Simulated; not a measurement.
# Mo2Se4 sheet: levels of theory, part 2 of 2

The task, for Mo2Se4 sheet: compare levels of theory; the runs are relaxing the atoms and single point.

DFT PBE+D3(BJ), scalar-relativistic, plane waves, PAW, and further levels as typed in the inputs.

### 6 Single point: PBE with spin-orbit coupling

It takes the final geometry of step 2.

Input file input.yaml:

```yaml
crystal:
  lattice:
    - [3.29, 0.0, 0.0]
    - [-1.645, 2.8492235785, 0.0]
    - [0.0, 0.0, 25.8]
  atoms:
    - { symbol: Se, position: [0.6666666667, 0.3333333333, 0.3118543421] }
    - { symbol: Mo, position: [0.3333333333, 0.6666666667, 0.3766355583] }
    - { symbol: Se, position: [0.6666666667, 0.3333333333, 0.4414048882] }
    - { symbol: Se, position: [0.3333333333, 0.6666666667, 0.5585951184] }
    - { symbol: Mo, position: [0.6666666667, 0.3333333333, 0.6233644475] }
    - { symbol: Se, position: [0.3333333333, 0.6666666667, 0.6881456455] }
scf:
  occupations: { method: fixed }
  n_extra_bands: 6
output:
  eigenvalues: true
kpoints:
  mp_grid: { grid: [12, 12, 1] }
efield:
  axis: 3
  dipole_correction: true
hamiltonian:
  xc: pbe
  pseudopotentials: { kind: paw_fr }
magnetization:
  noncollinear: true
  spin_orbit: true
```

Run with:

```sh
dft run input.yaml --threads 4 --pin off --max-ram 11264MiB --backend cpu --events-out ev --progress --plain --runs-dir out
```

The log of the run (excerpt; [...] marks lines left out):

```text
Warning: RAYON_NUM_THREADS=4 ignored (pool sized by the plan → 4); use --threads N
scf.n_extra_bands = 6 over 92 filled bands (N_el = 92.0): the run solves 98 bands
[...]
Pseudopotentials: kind: paw_fr
Pseudopotential: Se, paw_fr, valence charge 16, recommended cutoff 420 eV (normal), Se.paw#standard-fr
Pseudopotential: Mo, paw_fr, valence charge 14, recommended cutoff 420 eV (normal), Mo.paw#standard-fr
Functional definition: PBE
[...]
non-collinear run that drives no moment, with spin-orbit: no starting moment large enough to seed its density (crystal.atoms[].spin), no starting occupations that ask for one, no magnetisation constraint and no magnetic field, so the semilocal B_xc is pinned to zero
Crystal: 6 atoms, lattice volume = 241.848 Å³
Basis set: ecut = 420 eV, 4827 PW (Γ)
Bands: 98, of which v1, the nominal top of the filled ones, is band 92 counted from 1 (91 counted from 0)
[...]
Magnetization: |M| = 0.0000 μB,  M = (+0.0000, +0.0000, +0.0000) μB
Absolute magnetization: 0.0000 μB (∫|m|)
  site 0: m = (+0.0000, +0.0000, +0.0000) μB, |m| = 0.0000 μB  (R = 1.04 Å)
  site 1: m = (+0.0000, +0.0000, +0.0000) μB, |m| = 0.0000 μB  (R = 1.04 Å)
  site 2: m = (+0.0000, +0.0000, +0.0000) μB, |m| = 0.0000 μB  (R = 1.04 Å)
  site 3: m = (+0.0000, +0.0000, +0.0000) μB, |m| = 0.0000 μB  (R = 1.04 Å)
  site 4: m = (+0.0000, +0.0000, +0.0000) μB, |m| = 0.0000 μB  (R = 1.04 Å)
  site 5: m = (+0.0000, +0.0000, +0.0000) μB, |m| = 0.0000 μB  (R = 1.04 Å)
Free energy (F): -31795.375369 eV
[...]
E sigma→0 (E₀):  -31795.375369 eV
Fermi energy:    3.680146 eV
Dipole field:    D = 0.000001 V/Å  (p = 0.000002 e·Å, saw-weighted, corrected)
Work function:   Φ+ = 5.0065 eV   Φ− = 5.0066 eV
Levels:          The Fermi level and band energies are counted from a zero that moves with the ramp; work functions are not
[...]
--- Band table (eV; the first three rows and the last of 19) ---
[...]
```

It took 53 s on 4 threads of Intel Xeon Platinum 8488C (Sapphire Rapids), shared host; peak memory 2.5 GiB.

### 7 Single point: HSE06, no spin, mesh 6×6×1

It takes the final geometry of step 2.

Edit input.yaml of step 6 so:

```diff
@@ -18,3 +18,3 @@
 kpoints:
-  mp_grid: { grid: [12, 12, 1] }
+  mp_grid: { grid: [6, 6, 1] }
 efield:
@@ -23,6 +23,2 @@
 hamiltonian:
-  xc: pbe
-  pseudopotentials: { kind: paw_fr }
-magnetization:
-  noncollinear: true
-  spin_orbit: true
+  xc: hse06
```

Run with:

```sh
dft run input.yaml --threads 4 --pin off --max-ram 11264MiB --backend cpu --events-out ev --progress --plain --runs-dir out
```

The log of the run (excerpt; [...] marks lines left out):

```text
Warning: RAYON_NUM_THREADS=4 ignored (pool sized by the plan → 4); use --threads N
scf.n_extra_bands = 6 over 46 filled bands (N_el = 92.0): the run solves 52 bands
[...]
[... 3 set-up lines as earlier in the session ...]
Functional definition: HSE06
[...]
davidson cushion auto → on  (no smearing: the cushion is to keep the highest requested band from converging to the state above it; pin scf.eigensolver.cushion to override)
Crystal: 6 atoms, lattice volume = 241.848 Å³
Basis set: ecut = 420 eV, 4827 PW (Γ)
Bands: 52, of which v1, the nominal top of the filled ones, is band 46 counted from 1 (45 counted from 0)
[... 1 set-up line as earlier in the session ...]
k-points: 7 of 36 (time reversal used)
[...]
hybrid outer 2: dexx = +8.722e-6 eV, tail = 1.23e-7 eV, Δε = 3.72e-3 eV (about 1.45e-4 eV left of the loop's levels)
hybrid SCF converged: 2 outer / 19 inner (+5 warm-up), last move |dexx| = 8.72e-6 eV, tail = 1.23e-7 eV
Stability not checked: this state was not tested for a lower state beside it, because the functional holds exact exchange (a hybrid, or Hartree-Fock), whose exchange loop this test does not read (fock_operator; see scf.lower_state_search)
Free energy (F): -31802.271514 eV
Frozen-core exchange: fock
[...]
E sigma→0 (E₀):  -31802.271514 eV
Fermi energy:    3.262699 eV
Dipole field:    D = -0.000001 V/Å  (p = -0.000002 e·Å, saw-weighted, corrected)
Work function:   Φ+ = 5.4444 eV   Φ− = 5.4443 eV
Levels:          The Fermi level and band energies are counted from a zero that moves with the ramp; work functions are not
[...]
--- Band table (eV; the first three rows and the last of 7) ---
[...]
```

Run time: 56 s. Hardware: 4 threads of Intel Xeon Platinum 8488C (Sapphire Rapids), shared host; peak memory 3.4 GiB.

### 8 Single point: HSE06 with spin-orbit coupling

It takes the final geometry of step 2.

Edit input.yaml of step 7 so:

```diff
@@ -14,5 +14,9 @@
   occupations: { method: fixed }
-  n_extra_bands: 6
+  n_extra_bands: 8
 output:
   eigenvalues: true
+  write_density: true
+  write_potential: true
+  elf: true
+  volumetric_format: npy
 kpoints:
@@ -24 +28,5 @@
   xc: hse06
+  pseudopotentials: { kind: paw_fr }
+magnetization:
+  noncollinear: true
+  spin_orbit: true
```

Run with:

```sh
dft run input.yaml --threads 4 --pin off --max-ram 11264MiB --backend cpu --events-out ev --progress --plain --runs-dir out
```

The log of the run (excerpt; [...] marks lines left out):

```text
Warning: efield: disabling space-group detection — the sawtooth potential, wherever it has a slope (no amplitude and no dipole across the cell leave it none), breaks every operation that moves the coordinate along the field axis, and those that it keeps are not imposed on two spinor [...]
Warning: RAYON_NUM_THREADS=4 ignored (pool sized by the plan → 4); use --threads N
scf.n_extra_bands = 8 over 92 filled bands (N_el = 92.0): the run solves 100 bands
[...]
[... 4 set-up lines as earlier in the session ...]
[...]
davidson cushion auto → on  (no smearing: the cushion is to keep the highest requested band from converging to the state above it; pin scf.eigensolver.cushion to override)
non-collinear run that drives no moment, with spin-orbit: no starting moment large enough to seed its density (crystal.atoms[].spin), no starting occupations that ask for one, no magnetisation constraint and no magnetic field, so the semilocal B_xc is pinned to zero
[...]
WARN: The output density's exchange-correlation potential varies sharply where the density is thin. Do not read a vacuum level from v_tot or v_xc, or from such a field of the output density. On a cell that repeats whose density bears no net charge and no dipole along the vacuum's axis use [...]
hybrid SCF converged: 2 outer / 17 inner (+9 warm-up), last move |dexx| = 2.84e-5 eV, tail = 2.57e-7 eV
Magnetization: |M| = 0.0000 μB,  M = (+0.0000, +0.0000, +0.0000) μB
Absolute magnetization: 0.0000 μB (∫|m|)
  site 0: m = (+0.0000, +0.0000, +0.0000) μB, |m| = 0.0000 μB  (R = 1.04 Å)
  site 1: m = (+0.0000, +0.0000, +0.0000) μB, |m| = 0.0000 μB  (R = 1.04 Å)
  site 2: m = (+0.0000, +0.0000, +0.0000) μB, |m| = 0.0000 μB  (R = 1.04 Å)
  site 3: m = (+0.0000, +0.0000, +0.0000) μB, |m| = 0.0000 μB  (R = 1.04 Å)
  site 4: m = (+0.0000, +0.0000, +0.0000) μB, |m| = 0.0000 μB  (R = 1.04 Å)
  site 5: m = (+0.0000, +0.0000, +0.0000) μB, |m| = 0.0000 μB  (R = 1.04 Å)
Free energy (F): -31797.066371 eV
Frozen-core exchange: fock
[...]
E sigma→0 (E₀):  -31797.066371 eV
Fermi energy:    3.280382 eV
Dipole field:    D = 0.000014 V/Å  (p = 0.000018 e·Å, saw-weighted, corrected)
Work function:   Φ+ = 5.4258 eV   Φ− = 5.4262 eV
Levels:          The Fermi level and band energies are counted from a zero that moves with the ramp; work functions are not
[...]
--- Band table (eV; the first three rows and the last of 20) ---
[...]
```

Run time: 18 min. Hardware: 4 threads of Intel Xeon Platinum 8488C (Sapphire Rapids), shared host; peak memory 9 GiB.

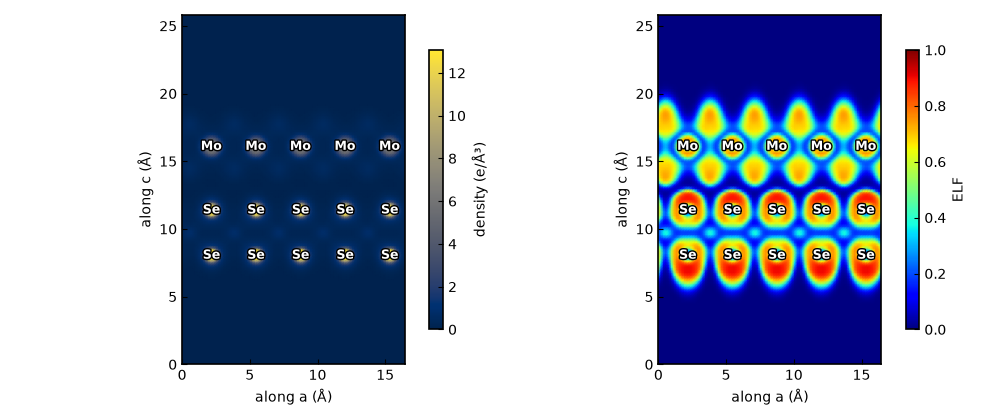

Density (left) and ELF (right) in a lattice plane of the grid's cell (edges 3.29 and 25.80 Å, at 0.333 of the third edge), which holds Se and Mo. Only atoms in the plane are labelled; the density scale stops at 13.07 e/Å³. Both are smooth fields of the valence electrons: close to the nuclei they are not physical.

Maxima of ELF outside the ion cores: 0.90 beside Se, off the lines to its neighbours, 1.1 Å from Se; 0.79 on the Se–Mo line, 0.9 Å from Se.

### 9 Summary of results

This closing draws on all 2 parts.

| step | level | k mesh | energy (eV) | gap on the mesh (eV) | time |
| --- | --- | --- | --- | --- | --- |
| 2 | PBE+D3(BJ) | 12×12×1 | -31794.832 | 1.10 | 25 s |
| 3 | LDA | 12×12×1 | -31222.938 | 1.06 | 7.4 s |
| 4 | PBE | 12×12×1 | -31792.379 | 1.10 | 7.2 s |
| 5 | r2SCAN | 12×12×1 | -31852.094 | 1.24 | 15 s |
| 6 | PBE with spin-orbit coupling | 12×12×1 | -31795.375 | 1.10 | 53 s |
| 7 | HSE06 | 6×6×1 | -31802.272 | 1.64 | 56 s |
| 8 | HSE06 with spin-orbit coupling | 6×6×1 | -31797.066 | 1.62 | 18 min |

Totals of different systems or levels have different zeros; only balanced differences at one level mean anything.

The rows set the runs side by side; convergence of the settings was not tested in this session.
